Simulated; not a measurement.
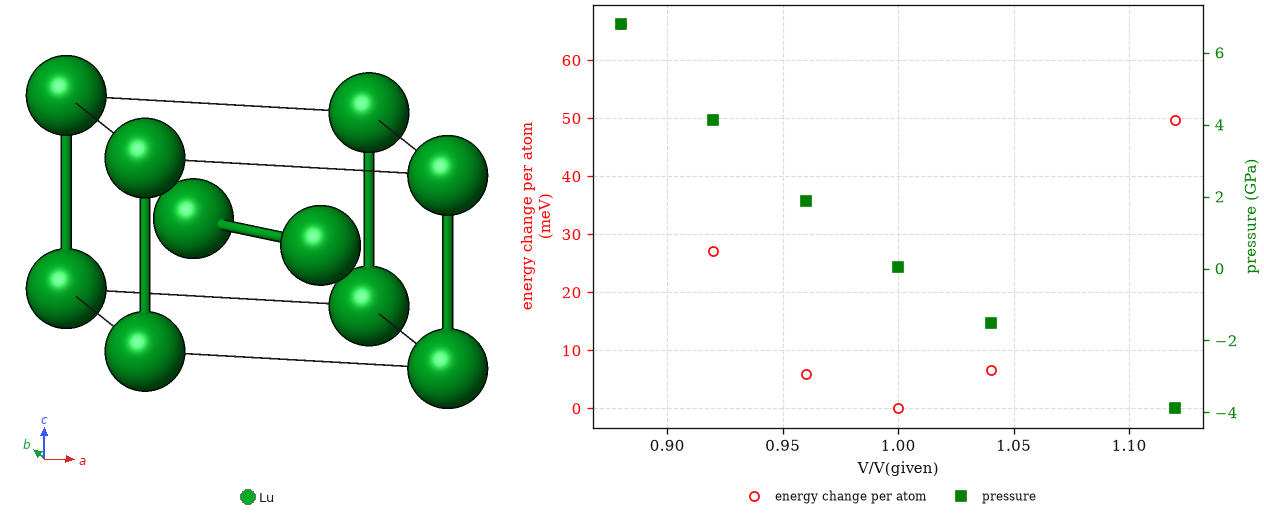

The plot gives the computed energy change per atom and pressure against V/V(given) for Lu, space group P6/mmm (No. 191). The conventional cell is drawn beside the plot.

Cell as given: a = 5.471 Å, b = 5.471 Å, c = 3.440 Å, α = 90.00°, β = 90.00°, γ = 120.00°; 3 atoms.

Computed with an electronic-structure code: plane-wave DFT, scalar-relativistic PAW made under PBE with cores redone for the functional, no dispersion; the given relaxed cell is scaled uniformly, energy at zero smearing counts from the unscaled cell, pressure at the given Fermi-Dirac smearing is positive in compression. Level: BLYP, no spin polarisation.

wave cutoff 420 eV; smearing width 0.1 eV; k mesh 8×8×10.

V(given) is 29.73 Å³/atom.

The point at V/V(given) 1.08 is left out of the plot. What does the calculation give there?

| V/V(given) | energy change per atom (meV) | pressure (GPa) |
| --- | --- | --- |
| 1.08 | 23.76 | −2.81 |

Cost: 7 timed runs behind this (BLYP equation of state; inputs of 3 atoms) took 7.9 to 13 s of wall time each (median 10 s), on 2 threads of Arm Neoverse V1. The hosts were shared, and the program was a development build.
